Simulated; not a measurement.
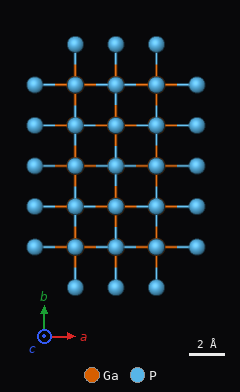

A crystal of GaP (a generated structure, set up in Fm-3m), before the relaxation. The picture is a ball-and-stick view of the conventional cell (4 times the calculation's cell), repeated 1 × 2 × 1 with one cell outlined, seen along the c axis. Lengths and directions refer to the drawn axes.

Case: cell and atoms relaxed from a first guess.

Method: DFT, PBE, PAW with the program's default frozen-core files, scalar-relativistic.

Input file:
```yaml
crystal:
  lattice:
    - [0.0, 2.3472160896, 2.3472160896]
    - [2.3472160896, 0.0, 2.3472160896]
    - [2.3472160896, 2.3472160896, 0.0]
  atoms:
    - { symbol: Ga, position: [0.0, 0.0, 0.0] }
    - { symbol: P, position: [0.5, 0.5, 0.5] }
kpoints:
  mp_grid: { grid: [12, 12, 12] }
scf:
  occupations: { method: fermi_dirac, width: 0.05 }
hamiltonian:
  xc: pbe
  pseudopotentials: { kind: paw }
output:
  forces: true
  stress: true
relax:
  f_tol: 0.005
  max_steps: 80
  cell: {}
```

### What does the optimiser find from here?

No atom moves by more than 0.005 Å relative to the cell. The drawn cell changes as follows: a = b = c 4.694 → 5.161 Å (+9.9 %); the volume changes by +32.9 %. Some distances before and after: Ga1–P2 2.347 → 2.580 Å. The space group stays Fm-3m (No. 225). After 6 accepted moves (8 points after the start) the energy has fallen by 0.966 eV per cell of the calculation. All forces vanish by symmetry, so only the cell relaxes. The pressure goes from 47.23 to 0.00 GPa. At 2 points the geometry stayed and the basis and grid were re-selected for the new cell (energy shift of 12.0 meV per cell of the calculation at most each time). The run took of the order of 14 core-seconds on a shared host.

The structure at the end:

```xyz
2
Lattice="0.0000 2.5805 2.5805 2.5805 0.0000 2.5805 2.5805 2.5805 0.0000" Properties=species:S:1:pos:R:3 pbc="T T T"
Ga    0.0000    0.0000    0.0000
P     2.5805    2.5805    2.5805
```

The end point in the same view:

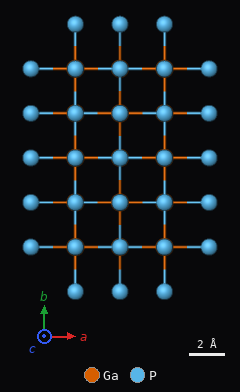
